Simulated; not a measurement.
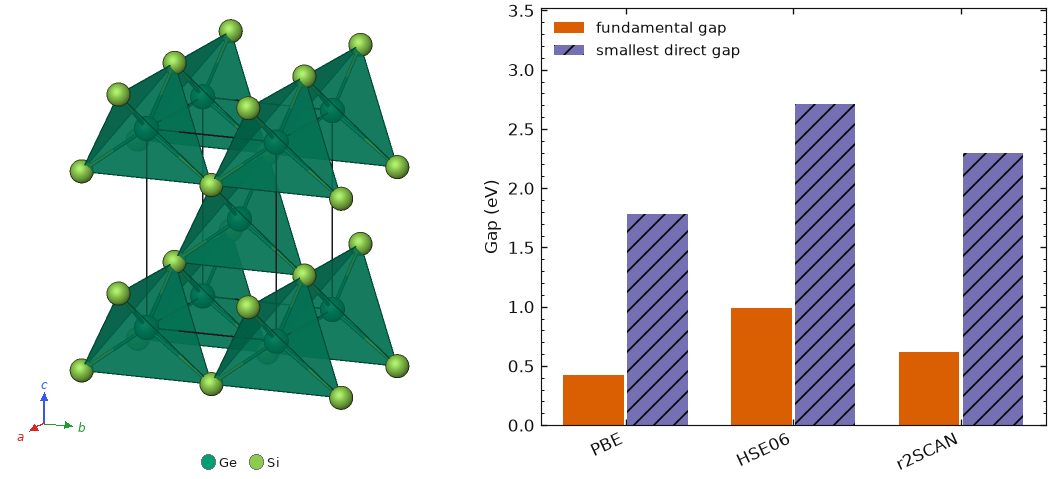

Gaps of SiGe, space group I-4m2 (No. 119), 2 atoms in the cell, zincblende type, epitaxial (xy) strain −1.6%, at several levels of theory on one cell (plane waves and PAW; edges over the mesh and the special points).

Q: How does the gap depend on the level, and does its kind change?

A: In rising order: PBE 0.42 eV, r2SCAN 0.62 eV and HSE06 0.99 eV. It is indirect at every level.

Time and hardware: 3 timed runs behind this (inputs of 2 atoms) took 0.63 to 19 s of wall time each, on 4 threads (processor not recorded). The program was a development build.
